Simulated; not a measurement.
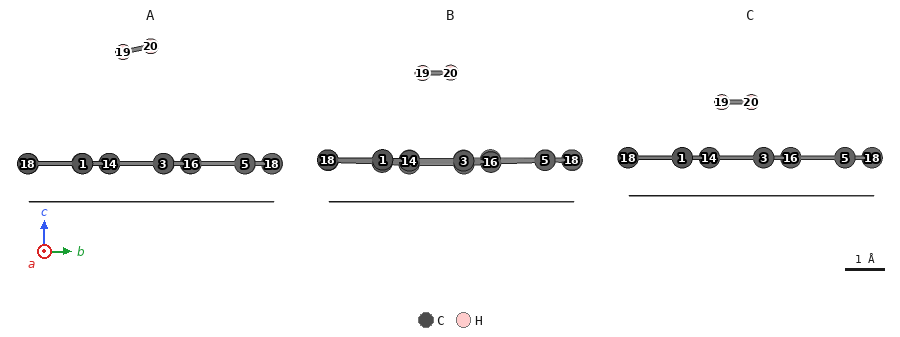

3 geometries from one relaxation of a slab of composition HC9, in shuffled order. Style: ball-and-stick. Shown: the cell of the calculation, outlined in the plane, without the vacuum (origin shifted), along the a axis.

It is H2 on graphene monolayer, set down by a guess. The run prepares the start of a later molecular dynamics calculation, from a guessed geometry.

These are results of an electronic-structure code, DFT r2SCAN-D3(BJ), scalar-relativistic, plane waves, PAW, not measurements. (plane-wave cutoff 500 eV; k-point mesh 2 × 2 × 1; occupations fermi dirac; smearing width 0.05 eV; no spin polarisation; atoms relaxed in a fixed cell; force threshold 0.08 eV/Å; at most 25 steps)

> Order the frames from highest to lowest energy.

C, B, A. They are steps 0, 4, 9, at +2.979 eV per cell of the calculation, +0.172 eV per cell of the calculation relative to the last. The energy falls by 2.979 eV per cell of the calculation in 9 geometry steps. Largest force component: 3.6 eV/Å at the start, 0.079 eV/Å at the end. An H atom moves most relative to the structure's centre: 1.52 Å at 15° to the normal (+c side). By element the largest moves are H 1.52 Å, C 0.16 Å. The cell doesn't change. Among the contacts that change: H–H 0.780 → 0.744 Å, C–C 1.424 → 1.439 Å, C–C 1.424 → 1.415 Å.

Limits of the set-up: the program's low-accuracy preset was used; the periodic images lie only 7.4 Å apart, so the values are limited by the cell's size.

The r2SCAN-D3(BJ) relaxation behind this (20 atoms in its input) needed 3.3 min of wall time on 2 threads of AMD EPYC 7R43 (Zen 3). The command was `dft run input.yaml --threads 2 --pin off --max-ram 5120MiB --backend cpu --events-out ev --progress --plain --runs-dir out`. The host was shared with other jobs. The program was a development build.
